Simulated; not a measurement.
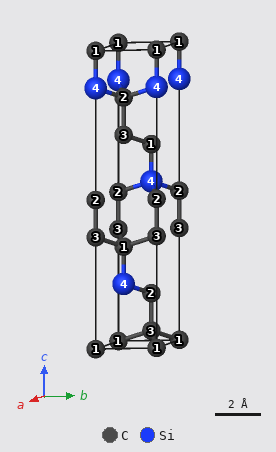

Starting structure of solid SiC3 (a generated structure, set up in R3m). Style: ball-and-stick. Shown: the conventional cell (3 times the calculation's cell), slightly off an axis. Lengths and directions refer to the drawn axes.

Method: DFT, PBE, plane waves, PAW.

Input
```yaml
crystal:
  lattice:
    - [1.3839617047, 0.7990306627, 4.52]
    - [-1.3839617047, 0.7990306627, 4.52]
    - [0.0, -1.5980613255, 4.52]
  atoms:
    - { symbol: C, position: [1.0, 0.0, 0.0] }
    - { symbol: C, position: [0.5, 0.5, 0.5] }
    - { symbol: C, position: [0.375, 0.375, 0.375] }
    - { symbol: Si, position: [0.875, 0.875, 0.875] }
kpoints:
  mp_grid: { grid: [10, 10, 10] }
hamiltonian:
  xc: pbe
scf:
  occupations: { method: fermi_dirac, width: 0.02 }
relax:
  f_tol: 0.005
  cell: {}
output:
  write_density: true
  write_potential: true
  elf: true
  volumetric_format: npy
```

Run as
```bash
dft run input.yaml --threads 2 --pin off --max-ram 2211MiB --backend cpu --events-out ev --progress --plain --runs-dir out
```

What does the optimiser find from here?

The largest move relative to the cell is that of C2, 0.16 Å along −c. Largest moves by element: C 0.16 Å, Si 0.02 Å. Cell: a = b 2.768 → 2.838 Å (+2.5 %), c 13.560 → 14.083 Å (+3.9 %). Volume +9.2 %. Near-neighbour distances that change, for instance: C1–Si4 1.695 → 1.897 Å, C2–C3 1.695 → 1.538 Å, C2–Si4 1.695 → 1.796 Å, C1–C3 1.695 → 1.720 Å. Among the angles between lasting bonds that change: Si4–C2–Si4 109.5° → 104.4°, C2–Si4–C2 109.5° → 104.4°, C3–C2–Si4 109.5° → 114.2°. The space group stays R3m (No. 160). Over 9 accepted moves (12 points after the start) the energy falls by 293 meV per atom. The largest force component goes from 6.8 to 0.00011 eV/Å. The pressure goes from 39.82 to 0.00 GPa. The line search rejected the trial step at point 6 of the run, counted from 0. At 2 points the geometry stayed and the basis and grid were re-selected for the new cell (energy shift of 3.4 meV per atom at most each time).

Final geometry:

```
C Si
1.0
     1.41918    0.81937    4.69424
    -1.41918    0.81937    4.69424
     0.00000   -1.63873    4.69424
C Si
3 1
Direct
  0.00862 0.00862 0.00862
  0.48835 0.48835 0.48835
  0.37912 0.37912 0.37912
  0.87391 0.87391 0.87391
```

The end point in the same view:

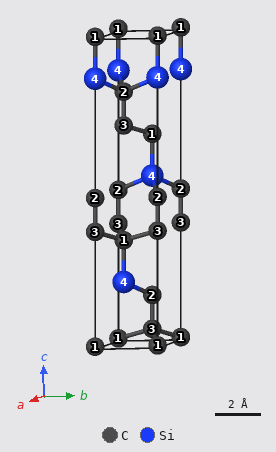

The PBE relaxation behind this (4 atoms in its input) took 35 s (wall time) on 2 threads of Arm Neoverse V1, with a peak memory of 0.36 GiB. The host was shared with other jobs. The program was a development build.
